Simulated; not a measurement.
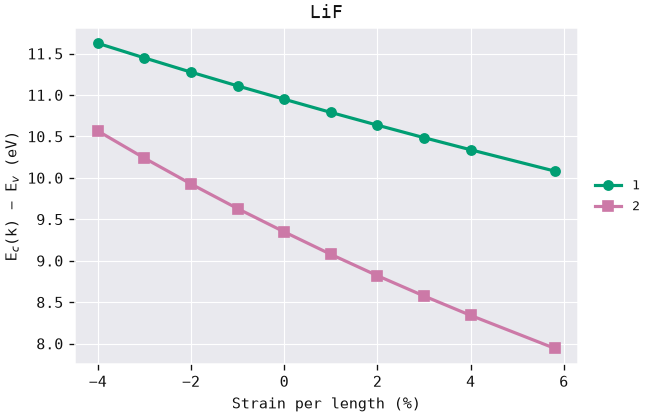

Lowest conduction level at each named k point, counted from the valence-band top at Γ. The names follow the standardised cell of this lattice; in reduced coordinates of the cell that was run, L is (0.5, 0.5, 0.5). The curves are numbered.

System: rocksalt LiF, space group Fm-3m, 2 atoms in the primitive cell, relaxed with r2SCAN; unstrained, cubic a = 3.990 Å. All lengths are scaled by the strain listed; symmetry fixes the atoms. Points keep the names and reduced coordinates of the unstrained primitive cell. PBE, built-in PAW set, no spin polarisation, no spin-orbit coupling, 10×10×10 k mesh, 420 eV cutoff, Fermi-Dirac smearing of 0.02 eV.

### Which curve belongs to which k point: L and Γ?

1 is L; 2 is Γ. Γ falls by 2.63 eV and L falls by 1.54 eV.

### Which of these conduction levels is lowest, and does that change?

The lowest is the one at Γ, over the whole range, so among these points the gap stays direct.

LDA, GGA and most meta-GGA functionals understate gaps.

Run times: 10 timed runs behind this (PBE single point; inputs of 2 atoms) needed 0.38 to 0.53 s of wall time each (median 0.46 s), on 2 to 4 threads of AMD EPYC 7R13 (Zen 3) or Arm Neoverse V1. The hosts were shared, so the times are rough. The program was a development build.
